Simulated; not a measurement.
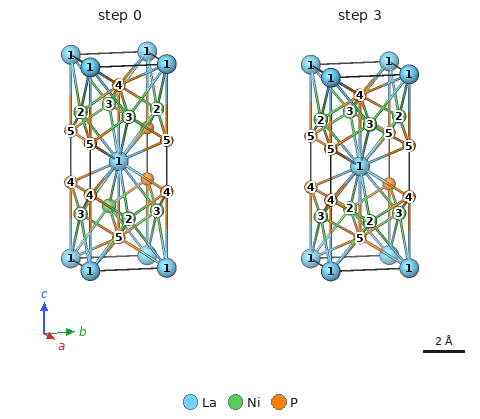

The structure of crystalline LaNi2P2 (a generated structure, set up in I4/mmm) (coarse preliminary run) before (left) and after (right) a relaxation, at one scale.

The picture is a ball-and-stick view of the conventional cell (2 times the calculation's cell), seen slightly off an axis. Lengths and directions refer to the drawn axes.

Computed with DFT PBE, scalar-relativistic, plane waves, PAW. Set-up: plane-wave cutoff 420 eV; k-point mesh 8 × 8 × 8; occupations gaussian; smearing width 0.1 eV; no spin polarisation; cell and atoms relaxed; force threshold 0.05 eV/Å; at most 80 steps.

> What changed between the two?

After 2 accepted moves (3 points after the start) the energy has fallen by 24.7 meV per atom. The largest force component goes from 0.81 to 0.027 eV/Å. The pressure goes from −0.20 to −0.11 GPa. At 1 point the geometry stayed and the basis and grid were re-selected for the new cell (energy shift of less than 0.05 meV per atom at most each time). The largest moves relative to the cell, 0.062 Å, are those of P4 and P5. P5 goes along +c. La and Ni stay in place. The drawn cell changes as follows: a = b 3.907 → 4.004 Å (+2.5 %), c 10.232 → 9.729 Å (−4.9 %); the volume changes by −0.1 %. Some distances before and after: La1–P4 3.827 → 3.576 Å, La1–Ni2 3.219 → 3.150 Å, La1–P4 (another image) 3.049 → 3.111 Å, Ni2–P4 2.329 → 2.306 Å. The space group stays I4/mmm (No. 139).

Limits of the set-up: an element that often carries a moment was run without spin polarisation.

The PBE cell relaxation behind this (5 atoms in its input) took 3.5 s of wall time on 8 threads of Intel Xeon 6975P-C (Granite Rapids), with a peak memory of 0.66 GiB. Command: `dft run input.yaml --threads 8 --pin off --max-ram 14336MiB --backend cpu --events-out ev --progress --plain --runs-dir out`. The host was shared, so the time is rough. The program was a development build.
